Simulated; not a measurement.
Consider Te2Mo.

Input

```
crystal:
  lattice:
    - [0.0, 4.99007423, 5.49246332]
    - [2.94223094, 0.0, 5.49246332]
    - [2.94223094, 4.99007423, 0.0]
  atoms:
    - { symbol: Te, position: [0.07906103, 0.42093897, 0.07906103] }
    - { symbol: Te, position: [0.42093897, 0.07906103, 0.42093897] }
    - { symbol: Te, position: [0.17093897, 0.82906103, 0.17093897] }
    - { symbol: Te, position: [0.82906103, 0.17093897, 0.82906103] }
    - { symbol: Mo, position: [0.75, 0.75, 0.75] }
    - { symbol: Mo, position: [0.5, 0.5, 0.5] }
kpoints:
  mp_grid: { grid: [4, 4, 4] }
hamiltonian:
  xc: pbesol
scf:
  occupations: { method: fermi_dirac, width: 0.03 }
relax:
  f_tol: 0.01
  cell: {}
  max_steps: 120
output:
  write_density: true
  write_potential: true
  elf: true
  volumetric_format: npy
```

Launched as:

```sh
dft run input.yaml --threads 2 --pin off --max-ram 20275MiB --backend cpu --events-out ev --progress --plain --runs-dir out
```

Below, planes, directions and counts refer to the conventional cell (a = 5.61 Å, b = 8.85 Å, c = 10.52 Å, α = 90.00°, β = 90.00°, γ = 90.00°).

The fields are those of the relaxed geometry.

Space group Fddd; a cell that goes back to a database of computed crystals (as listed there, or changed since), not necessarily the ambient phase; started from the Al2Ru-70 prototype, which need not be the ambient phase; computed without spin polarisation.

Computed with DFT, PBEsol, plane waves, PAW.

Q: Predict the valence pseudo-density and electron localisation function between the atoms.

A: Te–Mo (2.79 Å): ρ at the midpoint is about 0.39 e/Å³; the ELF is about 0.45 at the midpoint.
Te–Te (3.03 Å): ρ at the midpoint is about 0.26 e/Å³; the ELF is about 0.30 at the midpoint.
Te–Te (3.27 Å): ρ is about 0.18 e/Å³ halfway; the ELF is about 0.25 at the midpoint: no shared electron pair shows on this line.

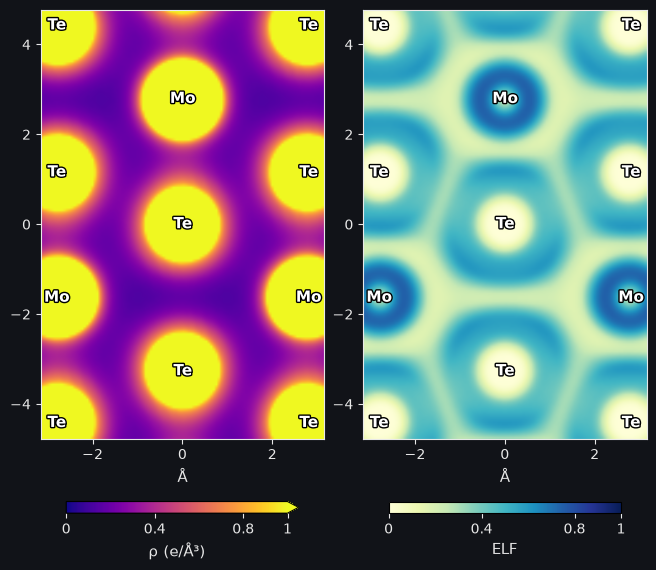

Computed valence pseudo-density and electron localisation function on the (001) plane of the conventional cell, in this order. 

Core electrons are frozen (PAW), and the valence fields are smoothed inside the atomic spheres.

The PBEsol relaxation behind this (6 atoms in its input) needed 24 s (wall time) on 2 threads of AMD EPYC 7R13 (Zen 3), with a peak memory of 0.76 GiB. The host was shared, and the program was a development build.
